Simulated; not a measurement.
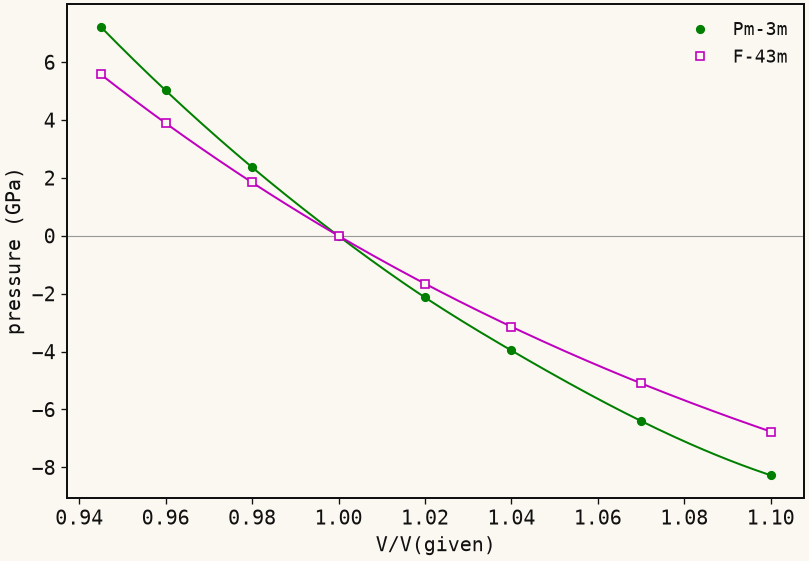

The picture above shows the pressure against V/V(given), with one curve for each structure, for YbO.

How it was computed, with an electronic-structure code: plane-wave density functional theory, PAW datasets, Gaussian smearing 0.05 eV: equation of state, the given cell scaled in volume with shape and atoms relaxed at each volume (as far as symmetry leaves them free); third-order Birch-Murnaghan fit. Level: PBE, no spin polarisation.

PAW set soft_2; wave cutoff 420 eV; k mesh 12×12×12.

V(given) differs: Pm-3m 13.17 Å³/atom, F-43m 17.82 Å³/atom.

Q: Order the curves by fitted bulk modulus, smallest first.

A: F-43m 87, Pm-3m 112 GPa.

Q: For Pm-3m: read off the course of the pressure.

A: It falls from 7.2 GPa at V/V(given) 0.945 to −8.3 GPa at 1.100, and changes sign near 1.000.

The computed values:

Pm-3m:
| V/V(given) | pressure (GPa) |
| --- | --- |
| 0.945 | 7.2 |
| 0.960 | 5.0 |
| 0.980 | 2.4 |
| 1.000 | 0.0 |
| 1.020 | −2.1 |
| 1.040 | −4.0 |
| 1.070 | −6.4 |
| 1.100 | −8.3 |

F-43m:
| V/V(given) | pressure (GPa) |
| --- | --- |
| 0.945 | 5.6 |
| 0.960 | 3.9 |
| 0.980 | 1.8 |
| 1.000 | 0.0 |
| 1.020 | −1.7 |
| 1.040 | −3.1 |
| 1.070 | −5.1 |
| 1.100 | −6.8 |

Timing: 16 of the runs behind this (PBE single point; inputs of 2 atoms) took 1.5 to 21 s of wall time each (median 3.1 s), on 2 threads of Arm Neoverse V1. Launch command: `dft run input.yaml --threads 2 --pin off --max-ram 2662MiB --backend cpu --events-out ev --progress --plain --runs-dir out`. The hosts were shared, and the program was a development build.
